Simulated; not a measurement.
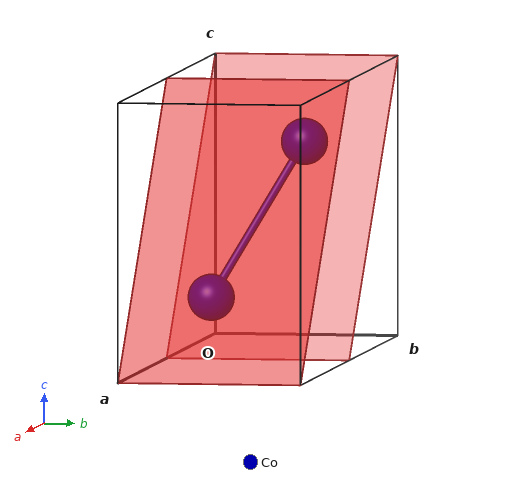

Crystal: Co, the input geometry of an electronic-structure calculation (not necessarily at equilibrium); the starting structure was generated, so it need not be a known form of this composition. Every member of one family of equally spaced planes, hx + ky + lz = a whole number, that cuts the unit cell is shaded (one member passes through the origin O, touching the cell only at an edge or corner). Symmetry computed with spglib at a tolerance of 0.002 Å; standard conventional cell.

a = 2.510 Å, b = 2.510 Å, c = 4.063 Å, α = 90.00°, β = 90.00°, γ = 120.00°.

### Index the planes.

(2 0 1), in four indices (2 0 −2 1); the opposite sign names the same planes. The member next to the origin meets the axes a at 1/2, b never, c at 1.

### What is the spacing?

d = 1.050 Å.

### Which atoms of the cell lie in these planes (within 0.03 Å)?

No atom.

### The space group is P6₃/mmc (No. 194). How many reflections hkl are equivalent to this one (itself included), and does it occur?

12 reflections are equivalent in the Laue class 6/mmm. The space group allows the reflection.

Run time: the calculation behind this (2 atoms in its input) took 85 s (wall time) on 2 threads (processor not recorded). The program was a development build.
